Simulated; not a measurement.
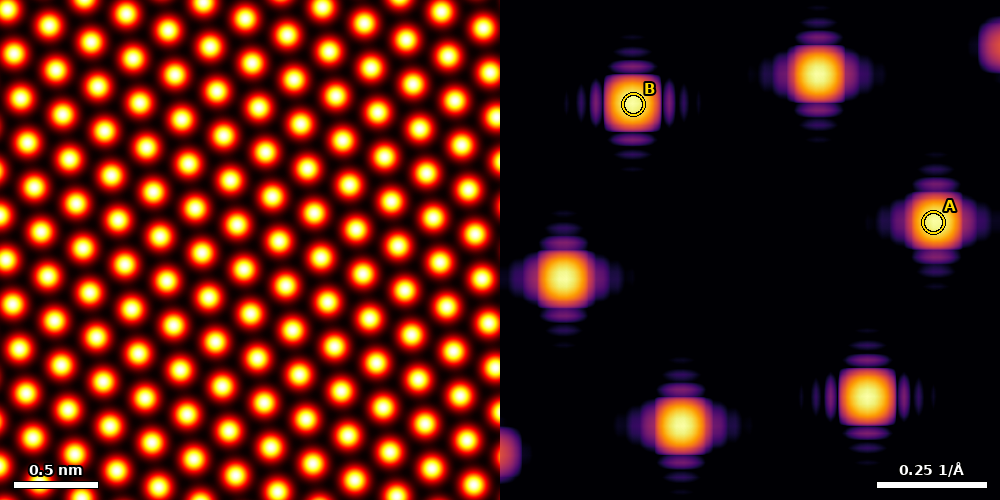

Dark-field STEM-like image of In (Fd-3m, No. 227) along [111]. Simulated incoherent Z contrast: every atom adds Z^1.8 spread by a probe of 1.30 Å full width; channelling and multiple scattering are left out. The probe carries 15 % of its weight in a tail 2.5 times as wide. Atomic positions: the end point of a relaxation with DFT r2SCAN, scalar-relativistic, plane waves, PAW; the starting structure was generated, so it need not be a known form of this composition.

The right panel is the modulus of the image's Fourier transform on a logarithmic scale.

a = 6.616 Å, b = 6.616 Å, c = 6.616 Å, α = 90.00°, β = 90.00°, γ = 90.00°

Index the marked spots and give their plane spacings (the zone axis points at the viewer; indices equivalent by symmetry, or all signs reversed, are as good).

Answer. A: (0 -2 2), d = 2.34 Å; B: (2 0 -2), d = 2.34 Å. A and B enclose 120°, and every spot obeys the zone law hu + kv + lw = 0 for [111].

The r2SCAN cell relaxation behind this (2 atoms in its input) took 57 s of wall time on one thread (processor not recorded). The program was a development build.
